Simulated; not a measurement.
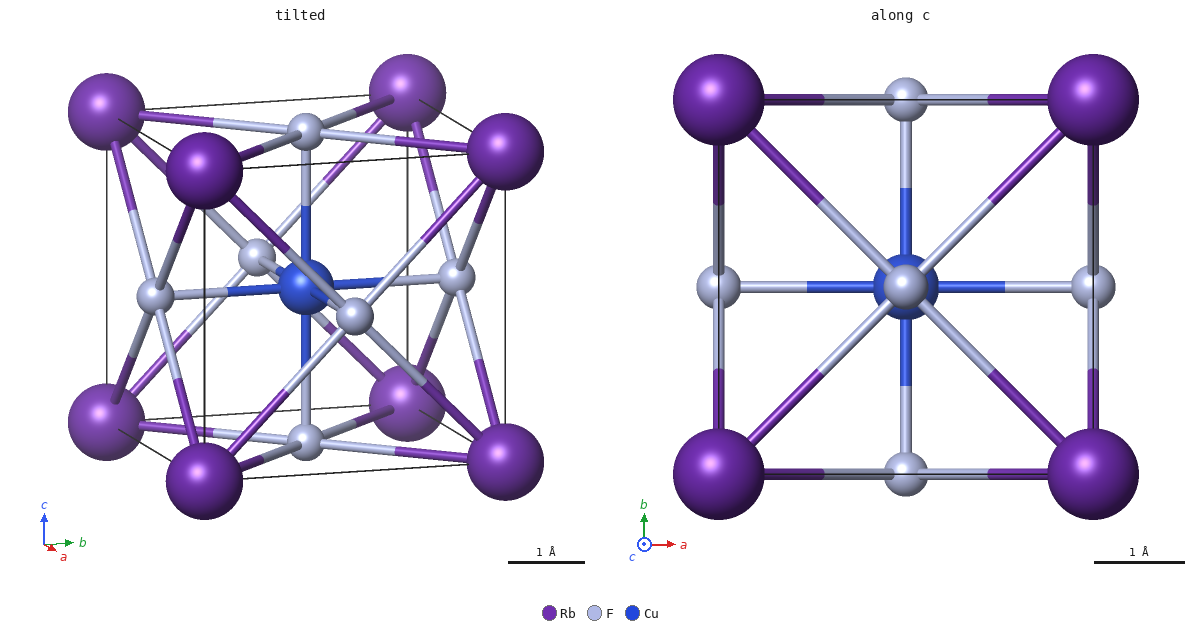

View slightly off an axis and along the c axis, drawn as a ball-and-stick model. One conventional unit cell is framed, with atoms on its boundary repeated. Cell: a = 4.18 Å, b = 4.18 Å, c = 4.18 Å, α = 90.00°, β = 90.00°, γ = 90.00°.

About the cell: it is a generated cell, made by putting these elements into a known structure type (the compound may or may not exist in this form), and it is unrelaxed. It went into a calculation with the program.

### Describe the arrangement of the atoms.

It has the composition RbCuF3. It is primitive cubic, space group Pm-3m (No. 221). Its structure type: cubic perovskite. The cell comprises 1 formula unit: 1 Rb, 1 Cu, 3 F. The neighbours of Rb are twelve F in a cuboctahedral arrangement at about 3.0 Å. F is coordinated by four Rb and two Cu in a distorted octahedral arrangement (about 3.0 Å to Rb, 2.1 Å to Cu). Each Cu atom is coordinated by six F in an octahedral arrangement at about 2.1 Å. The bonds build a three-dimensional framework.

Results below were computed with an electronic-structure code, DFT, PAW plane waves, PBE+U; the settings were plane-wave cutoff 420 eV, k-points about 0.25 Å⁻¹ apart, Fermi-Dirac smearing of 0.1 eV, U_eff = 2.24 eV on Cu d, collinear spins.

### Which atoms carry magnetic moments in this run, and how do they order?

The state reached is ferromagnetic. Sizes: Cu 0.7 μB; net moment 2.0 μB in the run's cell of 10 atoms.

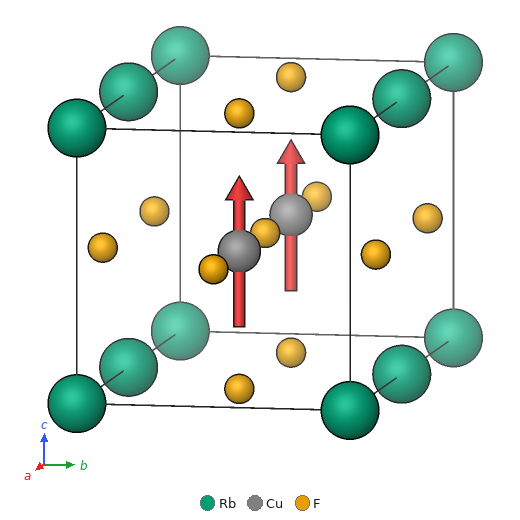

Site moments above 0.25 μB as arrows, small induced ones on non-metal atoms left out (red along the largest or up, blue against, purple across). The run's cell of 10 atoms is drawn, so axes and origin can differ from the first picture.

### Is the electronic structure metallic or gapped?

No gap: in this calculation bands cross the Fermi level.

### Predict the Bader charges.

Rb +0.89 e; Cu +1.30 e; F -0.73 e.

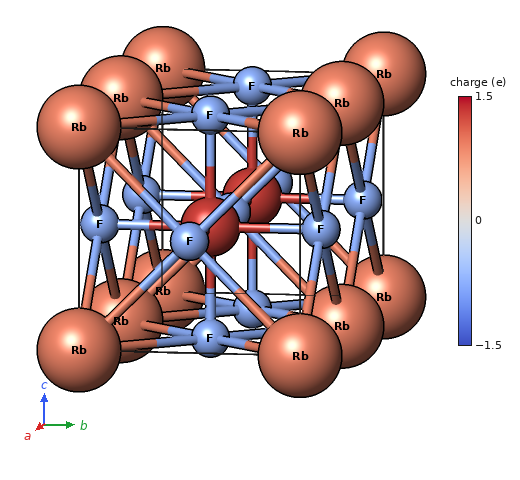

The atoms coloured by those charges. The run's cell of 10 atoms is drawn, so axes and origin can differ from the first picture.

### Does this geometry sit at a stationary point of the energy?

No. All forces vanish to within 0.01 eV/Å. The pressure is -1.2 GPa, so the cell would contract.

Time and hardware: the run behind this (10 atoms in its input) needed 56 s on 2 threads of Arm Neoverse V1, with a peak memory of 0.66 GiB. The command was `dft run input.yaml --threads 2 --pin off --max-ram 5120MiB --backend cpu --events-out ev --progress --plain --runs-dir out`. The host was shared, so the time is rough. The program was a development build.
